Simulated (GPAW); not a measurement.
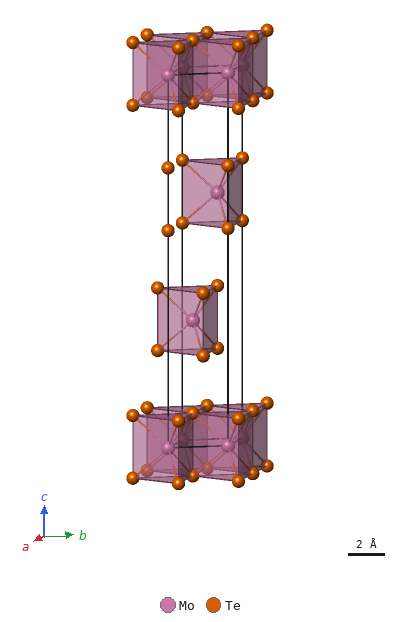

*The structure as given in the input (polyhedral view of the cell 3 times as large as that of the calculation, set on its symmetry axes, seen slightly off an axis; polyhedra are completed across the faces of the cell).*

## Single-point calculation, with input and output: MoTe₂

MoTe₂ (R3m, 3 atoms in the cell), computed with GLLB-SC model potential, plane waves, PAW (GPAW 26.7.0).

The structure was built on a prototype by a generator. The run did not end well. The geometry comes from this level: r2scan-rvv10.

Input file:
```python
import json
from ase import Atoms
from gpaw import GPAW, PW, FermiDirac

atoms = Atoms(['Mo', 'Te', 'Te'],
              cell=[[1.773408, 1.023878, 7.104137], [-1.773408, 1.023878, 7.104137], [-0.0, -2.047755, 7.104137]],
              scaled_positions=[[-3.7e-05, -3.7e-05, -3.7e-05], [0.417423, 0.417423, 0.417423], [0.249281, 0.249281, 0.249281]],
              pbc=True)
calc = GPAW(mode=PW(400), xc='GLLBSC', kpts={'size': (6, 6, 6), 'gamma': True},
            occupations=FermiDirac(0.02), maxiter=100, legacy_gpaw=True, txt='gpaw.txt')
atoms.calc = calc
res = {'energy': atoms.get_potential_energy(force_consistent=True)}
res['electrons'] = calc.get_number_of_electrons()
res['k'] = calc.get_ibz_k_points().tolist()
res['levels'] = [calc.get_eigenvalues(kpt=i).tolist() for i in range(len(res['k']))]
points = [[0.0, 0.0, 0.0], [-0.5, -0.5, -0.5], [-0.5, -0.180515, -0.819485], [-0.180515, 0.180515, -0.5], [0.0, 0.0, -0.5], [0.0, 0.340257, -0.340257], [-0.340257, 0.0, -0.659743], [-0.5, 0.0, -0.5], [0.0, 0.200521, -0.203125], [-0.162463, 0.162463, -0.5]]
bands = calc.fixed_density(kpts=points, symmetry='off', nbands=round(res['electrons']) // 2 + 6, convergence={'bands': -2}, txt='bands.txt')
res['points'] = [bands.get_eigenvalues(kpt=i).tolist() for i in range(len(points))]
homo, lumo = bands.get_homo_lumo()
potential = calc.hamiltonian.xc.response.calculate_discontinuity_potential(homo, lumo)
res['discontinuity'] = bands.hamiltonian.xc.response.calculate_discontinuity(potential)
json.dump(res, open('results.json', 'w'))
print('free energy (eV):', round(res['energy'], 5))
```

Run on 1 thread of Arm Neoverse N1, 24 GiB of memory available, shared host.

Launched with:
```bash
python run.py
```

Log:
```
___ ___ ___ _ _ _
 |   |   |_  | | | |
 | | | | | . | | | |
 |__ |  _|___|_____|  26.7.0
 |___|_|

OpenMP: False

Versions:

Paths:

Git-hashes:

OMP_NUM_THREADS: 1

Input parameters:
  kpts: {gamma: True,
         size: (6, 6, 6)}
  maxiter: 100
  mode: {ecut: 400.0,
         name: pw}
  occupations: {fixmagmom: False,
                name: fermi-dirac,
                width: 0.02}
  xc: GLLBSC

System changes: positions, numbers, cell, pbc, initial_charges, initial_magmoms

Initialize ...

species:
  Mo:
    name:    Molybdenum
    id:
    Z:       42.0
    valence: 14
    core:    28
    charge:  0.0  # [|e|]
    compensation charges:
      type: gauss
      rc: 0.38  # [Å]
      lmax: 2
    cutoffs:
      filter: 2.16  # [Å]
      core: 1.42  # [Å]
    projectors
    | kind |    occ | energy [eV] | rcut [Å] |
    |------|--------|-------------|----------|
    |   4s |  2.000 |     -65.802 |    1.238 |
    |   5s |  1.000 |      -6.523 |    1.238 |
    |   4p |  6.000 |     -40.247 |    1.296 |
    |   5p |  0.000 |      -2.799 |    1.296 |
    |   4d |  5.000 |      -6.061 |    1.296 |
    |    d |        |      21.151 |    1.296 |

    Using partial waves for Mo as LCAO basis

  Te:
    name:    Tellurium
    id:
    Z:       52.0
    valence: 6
    core:    46
    charge:  0.0  # [|e|]
    compensation charges:
      type: gauss
      rc: 0.36  # [Å]
      lmax: 2
    cutoffs:
      filter: 2.09  # [Å]
      core: 3.17  # [Å]
    projectors
    | kind |    occ | energy [eV] | rcut [Å] |
    |------|--------|-------------|----------|
    |   5s |  2.000 |     -17.259 |    1.180 |
    |   5p |  4.000 |      -8.515 |    1.196 |
    |    s |        |       9.952 |    1.180 |
    |    p |        |      18.697 |    1.196 |
    |    d |        |       0.000 |    1.238 |

    Using partial waves for Te as LCAO basis

Reference energy: -479497.569576  # eV

Spin-paired calculation

Convergence criteria:
 Maximum [total energy] change in last 3 cyles: 0.0005 eV / valence electron
 Maximum integral of absolute [dens]ity change: 0.0001 electrons / valence electron
 Maximum integral of absolute [eigenst]ate change: 4e-08 eV^2 / valence electron
 Maximum number of scf [iter]ations: 100
 (Square brackets indicate name in SCF output, whereas a 'c' in
 the SCF output indicates the quantity has converged.)

Symmetries present (total): 2

  ( 1  0  0)  ( 0  1  0)
  ( 0  1  0)  ( 1  0  0)
  ( 0  0  1)  ( 0  0  1)

216 k-points: 6 x 6 x 6 Monkhorst-Pack grid + [1/12,1/12,1/12]
68 k-points in the irreducible part of the Brillouin zone
       k-points in crystal coordinates                weights
   0:     0.00000000    0.00000000    0.00000000          1/216
   1:     0.00000000    0.00000000    0.16666667          2/216
   2:     0.00000000    0.00000000    0.33333333          2/216
   3:     0.00000000    0.00000000    0.50000000          1/216
   4:     0.16666667   -0.16666667    0.00000000          2/216
   5:     0.16666667   -0.16666667    0.16666667          4/216
   6:     0.16666667   -0.16666667    0.33333333          4/216
   7:     0.16666667   -0.16666667    0.50000000          2/216
   8:     0.16666667    0.00000000   -0.33333333          4/216
   9:     0.16666667    0.00000000   -0.16666667          4/216
          ...
  67:     0.50000000    0.50000000    0.50000000          1/216

Wave functions: Plane wave expansion
  Cutoff energy: 400.000 eV
  Number of coefficients (min, max): 1390, 1420
  Pulay-stress correction: 0.000000 eV/Ang^3 (de/decut=0.000000)
  Using FFTW library
  ScaLapack parameters: grid=1x1, blocksize=None
  Wavefunction extrapolation:
    Improved wavefunction reuse through dual PAW basis

Occupation numbers: Fermi-Dirac:
  width: 0.0200  # eV

Eigensolver
   Davidson(niter=2)

Densities:
  Coarse grid: 35*35*35 grid
  Fine grid: 70*70*70 grid
  Total Charge: 0.000000

Density mixing:
  Method: separate
  Backend: msr1
  Linear mixing parameter: 0.05
  old densities: 10
  Width of damping distribution: 1.1
  Damping of long wavelength oscillations: 20

Hamiltonian:
  XC and Coulomb potentials evaluated on a 70*70*70 grid
  Using the GLLBSC Exchange-Correlation functional
  External potential:
    NoExternalPotential

XC parameters: GLLBSC functional being used consists of
  -----------------------------------------------------------------------
  | Weight | Module     | Description                                   |
  -----------------------------------------------------------------------
  |  1.000 | SCREENING  | GGA_X_PBE_SOL with 2 nearest neighbor stencil |
  |  1.000 | RESPONSE   | eps=0.0500 eV                                 |
  |  1.000 | XC         | GGA_C_PBE_SOL with 2 nearest neighbor stencil |
  -----------------------------------------------------------------------

Memory estimate:
  Process memory now: 128.34 MiB
  Calculator: 71.21 MiB
    Density: 16.91 MiB
      Arrays: 8.50 MiB
      Localized functions: 1.86 MiB
      Mixer: 6.54 MiB
    Hamiltonian: 5.61 MiB
      Arrays: 5.56 MiB
      XC: 0.00 MiB
      Poisson: 0.00 MiB
      vbar: 0.05 MiB
    Wavefunctions: 48.69 MiB
      Arrays psit_nG: 29.47 MiB
      Eigensolver: 0.60 MiB
      Projections: 0.91 MiB
      Projectors: 14.60 MiB
      PW-descriptor: 3.11 MiB

Total number of cores used: 1

Number of atoms: 3
Number of atomic orbitals: 21
Number of bands in calculation: 20
Number of valence electrons: 26
Bands to converge: occupied

... initialized

Initializing position-dependent things.

Density initialized from atomic densities
Creating initial wave functions:
  20 bands from LCAO basis set

       Te

       Te

       Mo

Atomic positions and initial magnetic moments

Positions:
   0 Mo     0.000000   -0.000000   -0.000789    ( 0.0000,  0.0000,  0.0000)
   1 Te    -0.000000    0.000000    8.896291    ( 0.0000,  0.0000,  0.0000)
   2 Te     0.000000    0.000000    5.312779    ( 0.0000,  0.0000,  0.0000)

Unit cell:
           periodic     x           y           z      points  spacing
  1. axis:    yes    1.773408    1.023878    7.104137    35     0.0869
  2. axis:    yes   -1.773408    1.023878    7.104137    35     0.0869
  3. axis:    yes   -0.000000   -2.047755    7.104137    35     0.0869

  Lengths:   7.393380   7.393380   7.393380
  Angles:   27.757067  27.757067  27.757065

Effective grid spacing dv^(1/3) = 0.1218

iter:   1   -21.317907
iter:   2   -20.965671   -0.38  -1.17
iter:   3   -20.705140   -1.12  -1.18
iter:   4   -20.647550   -1.57  -1.41
iter:   5   -20.639016   -2.26  -1.61
iter:   6   -20.561473   -2.54  -1.65
iter:   7   -20.580098   -2.72  -2.14
iter:   8   -20.583814   -3.89  -2.24
iter:   9   -20.583452c  -3.91  -2.72
iter:  10   -20.584073c  -4.84  -2.88
iter:  11   -20.584283c  -5.62  -3.27
```

Outcome:

```json
{"quantity": "outcome", "value": "stopped at the time limit"}
{"quantity": "space group (tolerance 0.01 Å)", "value": "R3m (160)"}
{"quantity": "wall time", "value": "4 min"}
{"quantity": "peak memory", "value": "0.27 GiB"}
```

What went wrong:

The run was cut off by its time limit, so the output is incomplete.
